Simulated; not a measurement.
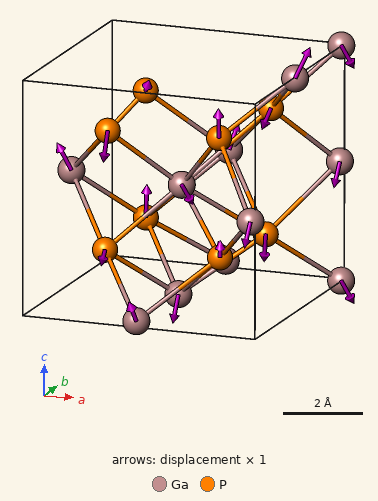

A relaxation of solid GaP (built on the CsCl type). The starting structure is drawn; purple arrows show the displacements (the part carried along by the change of the cell is left out), at their true length.

A ball-and-stick model of the cell of the calculation, seen slightly off an axis.

Case: shaken.

Computed with DFT, PBEsol, plane waves, PAW.

Input file:
```yaml
crystal:
  lattice:
    - [6.3149535537, 0.0021234708, -0.0017025422]
    - [0.0021234708, 6.2686133506, 0.0061481626]
    - [-0.0017025422, 0.0061481626, 6.178041641]
  atoms:
    - { symbol: Ga, position: [-0.0101078903, -0.0101693757, -0.005484247] }
    - { symbol: P, position: [0.2603399155, 0.2442796823, 0.2439574569] }
    - { symbol: Ga, position: [-0.0210770449, 0.0038199234, 0.4972995782] }
    - { symbol: P, position: [0.2689764878, 0.2508530093, 0.7488793305] }
    - { symbol: Ga, position: [-0.0183614022, 0.4946662036, -0.0192158507] }
    - { symbol: P, position: [0.2415277631, 0.749498576, 0.2497413023] }
    - { symbol: Ga, position: [0.016715823, 0.5005454137, 0.4924951774] }
    - { symbol: P, position: [0.2321905935, 0.7711962203, 0.7826658668] }
    - { symbol: Ga, position: [0.4885893147, 0.0019906125, 0.0256806119] }
    - { symbol: P, position: [0.7512620307, 0.2547711223, 0.2580418281] }
    - { symbol: Ga, position: [0.5065518273, -0.0083392314, 0.500913218] }
    - { symbol: P, position: [0.7441128118, 0.2615468943, 0.7636117269] }
    - { symbol: Ga, position: [0.4786758404, 0.497804753, 0.0123609745] }
    - { symbol: P, position: [0.7650102367, 0.7301594611, 0.2357514749] }
    - { symbol: Ga, position: [0.4980005682, 0.484670634, 0.4822919383] }
    - { symbol: P, position: [0.7782946822, 0.7536689824, 0.7671191649] }
kpoints:
  mp_grid: { grid: [4, 4, 4] }
hamiltonian:
  xc: pbesol
scf:
  occupations: { method: fermi_dirac, width: 0.05 }
relax:
  f_tol: 0.01
  cell: {}
  max_steps: 120
```

### Describe the change and its energy.

The energy falls by 306 meV per atom in 22 accepted moves (27 points after the start). Largest force component: 0.89 eV/Å at the start, 0.0028 eV/Å at the end. Pressure: 4.64 GPa at the start and −0.01 GPa at the end. The line search rejected the trial steps at points 8, 17, 20 of the run, counted from 0. The SCF was repeated twice at an unchanged geometry on a basis and grid sized afresh for the cell, which shifted the energy by 2.4 meV per atom at most. The largest moves relative to the cell, 0.90 Å, are those of Ga5 and P6. Ga5 goes along [1 1 3]. Largest moves by element: Ga 0.90 Å, P 0.90 Å. The volume changes by +6.3 %, with a 6.315 → 6.857 Å (+8.6 %), b 6.269 → 6.857 Å (+9.4 %), c 6.178 → 5.545 Å (−10.2 %), α 89.9° → 89.0°, β 90.0° → 89.0°, γ 90.0° → 94.2°. Some distances before and after: P6–Ga13 2.625 → 3.888 Å, Ga7–P14 2.664 → 3.900 Å, Ga1–P6 2.696 → 3.901 Å, P12–Ga15 2.716 → 3.901 Å. Bonds break: Ga1–P10 (2.77 → 3.61 Å), Ga1–P6 (2.70 → 3.90 Å), Ga3–P12 (2.74 → 3.89 Å), Ga5–P16 (2.45 → 3.62 Å). Bond angles that change, for instance: Ga7–P16–Ga11 106.1° → 171.3°, Ga7–P4–Ga11 109.9° → 171.3°, P4–Ga7–P16 106.8° → 166.9°. The space group (tolerance 0.01 Å) goes from P1 (No. 1) to C2/c (No. 15).

Run time: the PBEsol relaxation behind this (16 atoms in its input) needed 2.9 min (wall time) on one NVIDIA H100 GPU, with 2 threads of AMD EPYC 7R13 (Zen 3). The host was shared with other jobs. The program was a development build.
